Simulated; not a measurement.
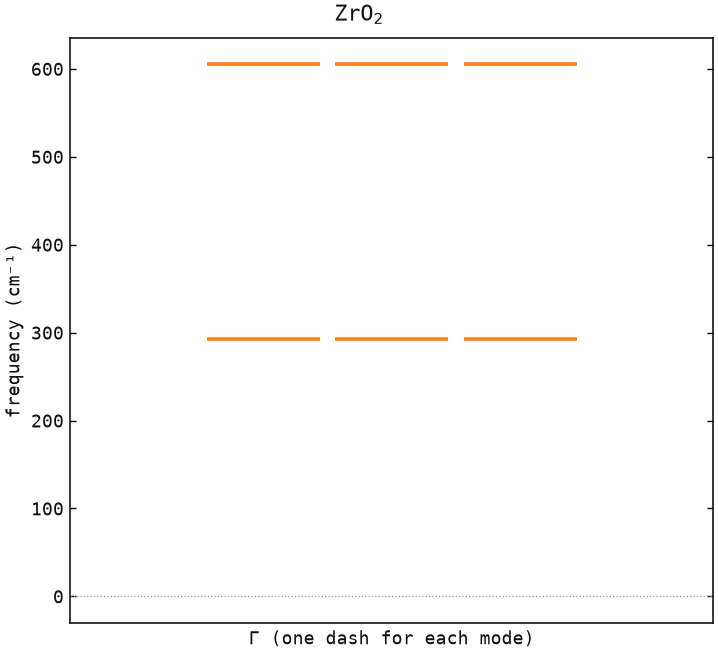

Plotted: zone-centre optical phonon frequencies (the three acoustic modes are left out) for ZrO₂, space group Fm-3m (No. 225) (cell built by us, not taken from a database).

Structure:
```xyz
3
Lattice="0.0000 2.5019 2.5019 2.5019 0.0000 2.5019 2.5019 2.5019 0.0000" Properties=species:S:1:pos:R:3 pbc="T T T"
Zr    0.0000    0.0000    0.0000
O     1.2510    1.2510    1.2510
O     3.7529    3.7529    3.7529
```

Method: harmonic phonon frequencies at the zone centre with atoms at rest in the given cell, without the long-range term of polar modes, the three translations left out, imaginary frequencies are negative; plane waves with PAW datasets, Γ-centred k mesh. Level: PBE, no spin polarisation.

- wave cutoff: 420 eV
- k mesh: 8×8×8
- occupations: fixed
- pressure: 18.1 GPa
- phonon method: linear response

**What do the frequencies say about stability?**

No frequency is imaginary, so the structure is stable to these displacements (zone-boundary modes weren't tested here).

**Where does the highest mode lie?**

The highest mode lies at 605.4 cm⁻¹ (without the field of polar modes).

**List the optical modes with their degeneracies.**

292.7 (×3), 605.4 (×3) cm⁻¹.

Timing: the PBE phonon run behind this took 42 s on one thread of Arm Neoverse N1. Launch command: `dft run input.yaml --threads 1 --pin off --max-ram 1228MiB --backend cpu --events-out ev --progress --plain --runs-dir out`. The host was shared with other jobs. The program was a development build.
